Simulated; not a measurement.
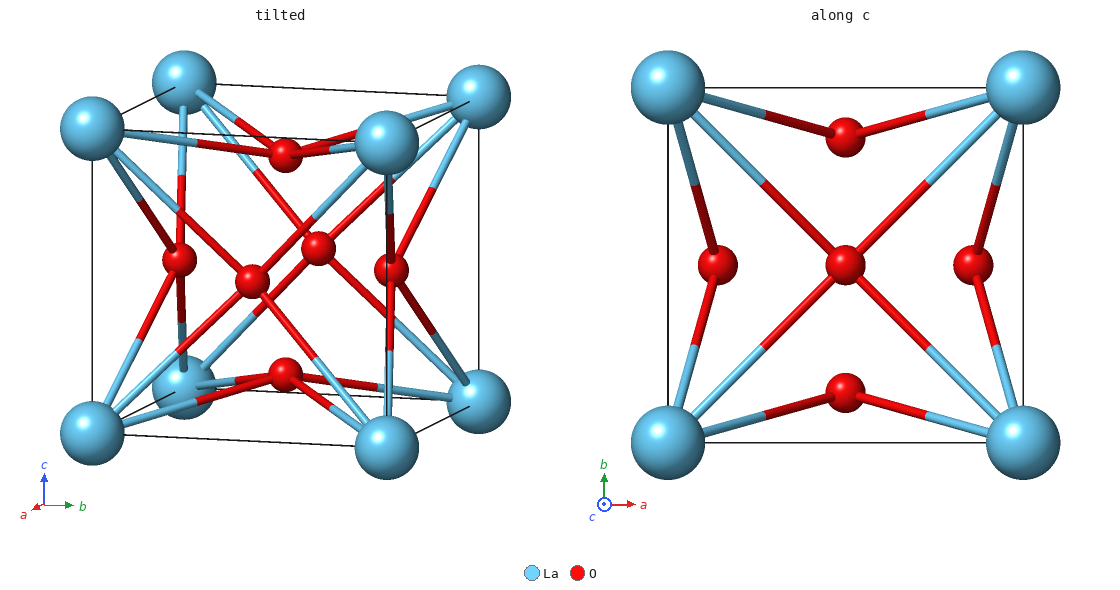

The figure gives a ball-and-stick picture of the atoms, viewed slightly off an axis and along the c axis. The lines enclose the conventional unit cell; boundary atoms appear with their images. Cell: a = 4.69 Å, b = 4.69 Å, c = 4.69 Å, α = 90.00°, β = 90.00°, γ = 90.00°.

The structure comes from a structure type filled with these elements by a generator (whether the compound takes this form wasn't checked). Earlier steps of the study may have refined or changed the cell and positions. An electronic-structure calculation with the program was run on it.

> What is this?

It has the composition LaO₆. Space group Pm-3m (No. 221), lattice primitive cubic. One cell contains 1 La, 6 O, 7 atoms in all. Each La atom is coordinated by 24 O at about 3.4 Å. About every O there are four La and one O in a distorted square pyramidal arrangement (about 3.4 Å to La, 1.3 Å to O). The bonds build a three-dimensional framework.

Method used: DFT PBE, scalar-relativistic, plane waves, PAW. It ran with a 420 eV plane-wave basis, k-points on an 8×8×8 grid, Gaussian smearing of 0.1 eV, no spin polarisation.

> Metal or not?

No gap: in this calculation bands cross the Fermi level.

> How charged are the atoms, by the Bader scheme?

La +2.07 e; O -0.34 e.

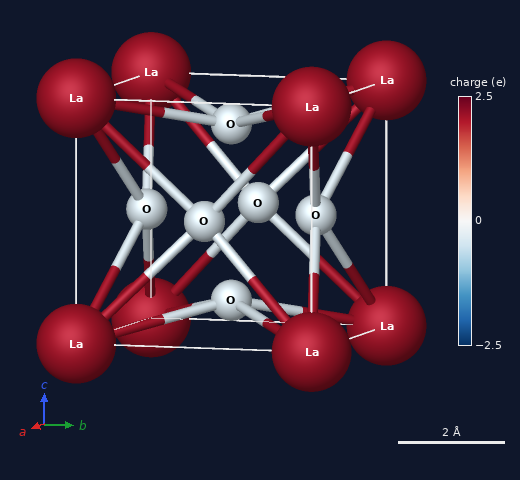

The atoms coloured by those charges. The run's cell of 7 atoms is drawn.

> Do the forces and the stress vanish for this geometry?

Yes. The largest force is 0.01 eV/Å. The pressure is 0.0 GPa, close to zero.

Time and hardware: the PBE single point behind this (7 atoms in its input) took 57 s (wall time) on one thread of Arm Neoverse V1, with a peak memory of 0.47 GiB. Launch command: `dft run input.yaml --threads 1 --pin off --max-ram 2048MiB --backend cpu --events-out ev --progress --plain --runs-dir out`. The host was shared, and the program was a development build.
